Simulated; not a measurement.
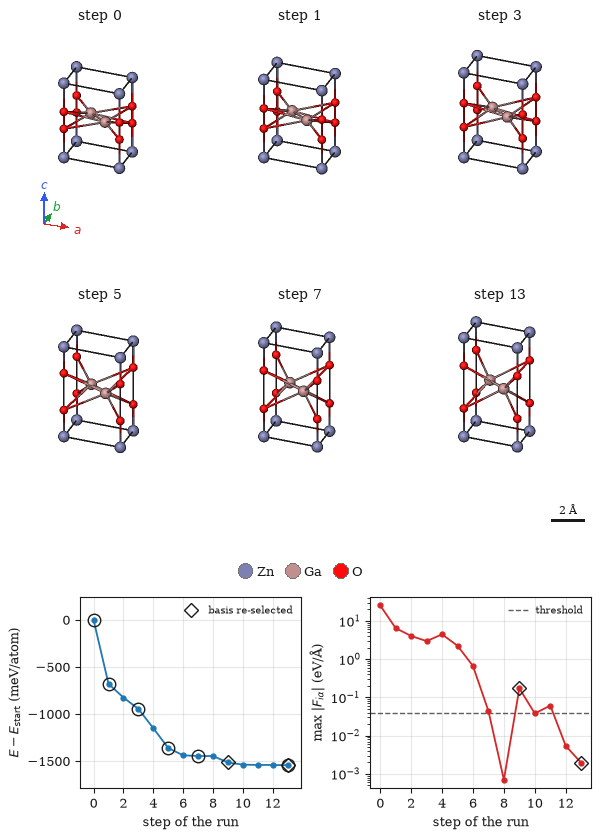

Frames of a relaxation of crystalline ZnGa$_{2}$O$_{2}$ (a generated structure, set up in P6/mmm) (coarse preliminary run), marked on the history of the run. The picture is a ball-and-stick view of the cell of the calculation, seen slightly off an axis.

Theory: DFT PBE, scalar-relativistic, plane waves, PAW. Set-up: plane-wave cutoff 420 eV; k-point mesh 6 × 6 × 4; occupations gaussian; smearing width 0.1 eV; no spin polarisation; cell and atoms relaxed; force threshold 0.04 eV/Å; at most 70 steps.

**Describe the path.**

The energy falls by 1542 meV per atom in 11 accepted moves (13 points after the start). The largest force component goes from 25 to 0.0019 eV/Å. Pressure: 32.70 GPa at the start and 0.06 GPa at the end. At 2 points the geometry stayed and the basis and grid were re-selected for the new cell (energy shift of 68.3 meV per atom at most each time). The largest moves relative to the cell, 0.63 Å, are those of O atoms. Ga and Zn stay in place. Cell: a = b 4.454 → 4.289 Å (−3.7 %), c 4.682 → 6.224 Å (+32.9 %). Volume +23.3 %. Some distances before and after: O–O 1.073 → 2.686 Å, Ga–O 2.627 → 2.817 Å, Ga–Ga 2.571 → 2.476 Å, O–Zn 1.804 → 1.769 Å. Near contacts open: O–O (1.07 → 2.69 Å). The space group stays P6/mmm (No. 191). The run took 54 s on 1 thread of Intel(R) Xeon(R) Processor @ 2.70GHz (shared host), peak memory 0.43 GiB. Energy changes below include the shifts from bases selected anew. From step 0 to 1: O atoms move most (0.07 Å), volume +14.3 %, energy −679 meV per atom. From step 1 to 3: O atoms move most (0.07 Å), volume +11.4 %, energy −265 meV per atom. From step 3 to 5: O atoms move most (0.36 Å), volume −2.2 %, energy −415 meV per atom. From step 5 to 7: volume −6.4 %, energy −85.0 meV per atom. From step 7 to 13: O atoms move most (0.07 Å), volume +5.8 %, energy −97.8 meV per atom.
